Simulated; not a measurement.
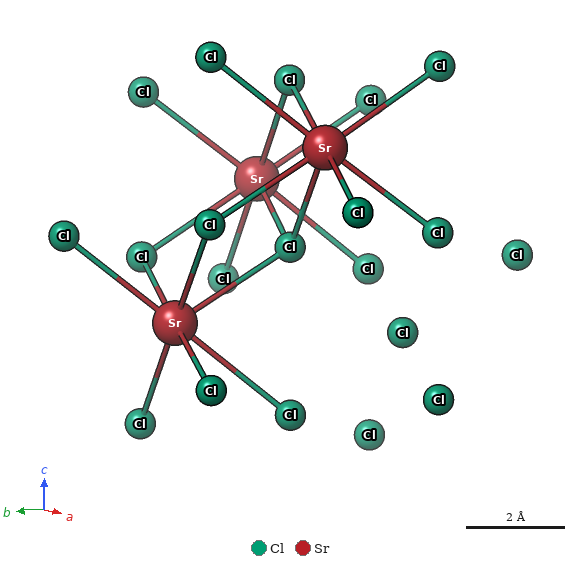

Starting structure of a defect cell of composition Cl64Sr32. A ball-and-stick model of the atoms within 5.0 Å of the atom that moves most (axes of the cell of the calculation (origin shifted)), seen from a free direction.

All numbers below come from DFT, PBEsol, PAW, plane waves.

Settings: plane-wave cutoff 420 eV; k-point mesh 1 × 1 × 1; mesh shifted by (0.25, 0.25, 0.25); no spin polarisation; atoms relaxed in a fixed cell; force threshold 0.03 eV/Å; at most 80 steps.

```
Cl Sr
1.0
    13.81622    0.00000    0.00000
     0.00000   13.81622    0.00000
     0.00000    0.00000   13.81622
Cl Sr
64 32
Direct
  0.37379 0.12717 0.12405
  0.37970 0.12522 0.62577
  0.37572 0.62435 0.12585
  0.87491 0.12605 0.12578
  0.87292 0.12734 0.62562
  0.87786 0.62522 0.12504
  0.87530 0.62511 0.62290
  0.12492 0.37425 0.12414
  0.12358 0.37525 0.62601
  0.12447 0.87616 0.12272
  0.12555 0.87218 0.62601
  0.62698 0.37552 0.12427
  0.62631 0.37702 0.62456
  0.62526 0.87565 0.12549
  0.62767 0.87367 0.62453
  0.12505 0.12662 0.37591
  0.12618 0.12212 0.87580
  0.12528 0.62566 0.37373
  0.12779 0.62477 0.87652
  0.62128 0.12527 0.37363
  0.62387 0.12294 0.87674
  0.62528 0.62389 0.37454
  0.62581 0.62481 0.87548
  0.99916 0.50182 0.50220
  0.12613 0.12684 0.12481
  0.12508 0.12524 0.62346
  0.12864 0.62262 0.12717
  0.12512 0.62774 0.62327
  0.62413 0.12474 0.12464
  0.62348 0.12611 0.62331
  0.62668 0.62322 0.12491
  0.62419 0.62588 0.62361
  0.37357 0.37501 0.37650
  0.37394 0.37522 0.87439
  0.37287 0.87449 0.37589
  0.37222 0.87415 0.87636
  0.87441 0.37437 0.37592
  0.87648 0.37338 0.87704
  0.87272 0.87654 0.37506
  0.87816 0.87415 0.87395
  0.37439 0.37402 0.12547
  0.37775 0.37409 0.62436
  0.37498 0.87655 0.12411
  0.37526 0.87342 0.62538
  0.87666 0.37350 0.12456
  0.87547 0.37625 0.62686
  0.87346 0.87405 0.12483
  0.87598 0.87591 0.62599
  0.37329 0.12307 0.37498
  0.37507 0.12709 0.87353
  0.37583 0.62270 0.37437
  0.37442 0.62565 0.87680
  0.87693 0.12756 0.37376
  0.87413 0.12364 0.87602
  0.87823 0.62619 0.37091
  0.87316 0.62512 0.87364
  0.12600 0.37746 0.37398
  0.12513 0.37725 0.87456
  0.12419 0.87521 0.37361
  0.12807 0.87353 0.87572
  0.62715 0.37437 0.37795
  0.62601 0.37587 0.87624
  0.62503 0.87346 0.37528
  0.62628 0.87927 0.87743
  0.37461 0.62536 0.62484
  0.99992 0.99944 0.99910
  0.00020 0.99819 0.50149
  0.99795 0.49929 0.00086
  0.49754 0.99841 0.00068
  0.50095 0.99727 0.49837
  0.49918 0.50120 0.99794
  0.50023 0.49732 0.50060
  0.25174 0.24902 0.00075
  0.24784 0.25050 0.50074
  0.25111 0.74970 0.99851
  0.25001 0.75210 0.49893
  0.75085 0.24809 0.00040
  0.75002 0.24917 0.50159
  0.75039 0.74900 0.99872
  0.74718 0.75061 0.50085
  0.24749 0.99922 0.25000
  0.25116 0.00180 0.75041
  0.25005 0.50097 0.24995
  0.24857 0.49758 0.75303
  0.75040 0.99774 0.24974
  0.74814 0.00141 0.74888
  0.74884 0.50217 0.25219
  0.74997 0.49877 0.74701
  0.00031 0.25118 0.24993
  0.00121 0.25024 0.75096
  0.99849 0.74953 0.25172
  0.00154 0.74905 0.75104
  0.49782 0.25014 0.24846
  0.50161 0.25242 0.74796
  0.49858 0.75070 0.25166
  0.50025 0.75026 0.75085
```

Where does the relaxation end?

Over 23 geometry steps the energy falls by 11.843 eV per cell of the calculation. Largest force component: 2.5 eV/Å at the start, 0.0056 eV/Å at the end. The largest move is that of Cl7, 2.75 Å roughly along [−1 1 1]. By element the largest moves are Cl 2.75 Å, Sr 0.71 Å. The cell doesn't change. Near-neighbour distances that change, for instance: Cl24–Sr92 4.846 → 2.848 Å, Cl24–Sr80 4.892 → 2.991 Å, Cl24–Sr88 4.827 → 2.988 Å, Cl32–Sr80 2.955 → 3.472 Å. New near contacts form: Cl24–Sr80 (4.89 → 2.99 Å), Cl24–Sr88 (4.83 → 2.99 Å), Cl24–Sr92 (4.85 → 2.85 Å). Among the angles between lasting bonds that change: Sr80–Cl7–Sr92 110.1° → 87.9°, Sr88–Cl7–Sr92 109.2° → 87.8°, Sr80–Cl7–Sr88 108.5° → 96.5°. The run took 62 s on 1 × NVIDIA GB300 Max-Q with 8 threads of Arm Neoverse-V2, peak memory 2.4 GiB.

History of the run:

| step | E − E(0), meV/atom | largest force component, eV/Å |
| --- | --- | --- |
| 0 | 0.00 | 2.4610 |
| 1 | -35.81 | 1.7072 |
| 2 | -64.01 | 1.5235 |
| 3 | -80.17 | 1.0748 |
| 4 | -91.11 | 0.5213 |
| 5 | -96.76 | 0.3111 |
| 6 | -99.04 | 0.3506 |
| 7 | -101.22 | 0.4373 |
| 8 | -103.66 | 0.5279 |
| 9 | -106.39 | 0.5955 |
| 10 | -109.34 | 0.5276 |
| 11 | -111.35 | 0.2307 |
| 12 | -112.58 | 0.1605 |
| 13 | -113.61 | 0.1475 |
| 14 | -114.53 | 0.1334 |
| 15 | -115.53 | 0.1912 |
| 16 | -116.87 | 0.2649 |
| 17 | -118.45 | 0.3395 |
| 18 | -120.08 | 0.3795 |
| 19 | -121.50 | 0.2912 |
| 20 | -122.45 | 0.2338 |
| 21 | -123.09 | 0.0500 |
| 22 | -123.35 | 0.0166 |
| 23 | -123.36 | 0.0056 |

The end point in the same view:

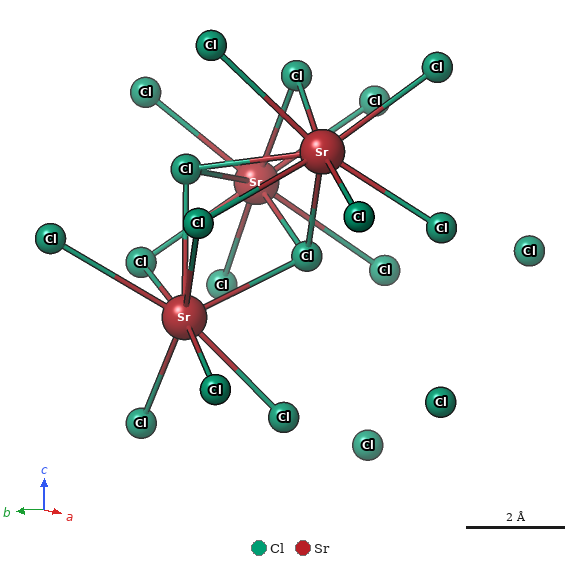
